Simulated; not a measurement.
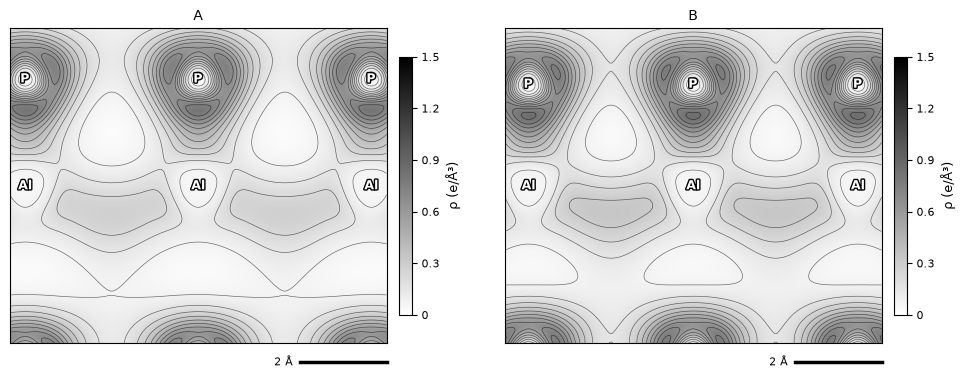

AlP. The valence electron density of two cells that differ in size, on the (100) plane of each (indices in the axes of the calculation cell), at one length scale and on one colour scale; one has 19.4 and the other 22.5 Å³ an atom.

Space group P6₃mc; started from the wurtzite prototype, which need not be the ambient phase.

Computed with DFT, HSE06, plane waves, PAW.

Core electrons are frozen (PAW), and the valence fields are smoothed inside the atomic spheres.

The larger cell:

```xyz
4
Lattice="3.9826 0.0000 0.0000 -1.9913 3.4490 0.0000 0.0000 0.0000 6.5427" Properties=species:S:1:pos:R:3 pbc="T T T"
Al    0.0000    2.2993    0.0000
Al    1.9913    1.1497    3.2713
P     0.0000    2.2993    2.4535
P     1.9913    1.1497    5.7248
```

The smaller cell: a = 3.789 Å, b = 3.789 Å, c = 6.225 Å, α = 90.00°, β = 90.00°, γ = 120.00°.

Which is the denser cell? Describe the effect of the change.

Panel B is the smaller cell, by 14 % in volume. From the larger cell to the smaller, Al–P goes from 2.45 to 2.33 Å, and the density at its midpoint from 0.47 to 0.55 e/Å³; the pressure goes from −7 to 6 GPa; the Kohn–Sham gap goes from 2.7 eV to 2.6 eV.

Cost: of two timed runs behind this (HSE06 single point; inputs of 4 atoms), the shorter took 21 s of wall time and the longer 22 s, on one NVIDIA H100 GPU, with 2 threads of AMD EPYC 7R13 (Zen 3). The hosts were shared with other jobs. The program was a development build.
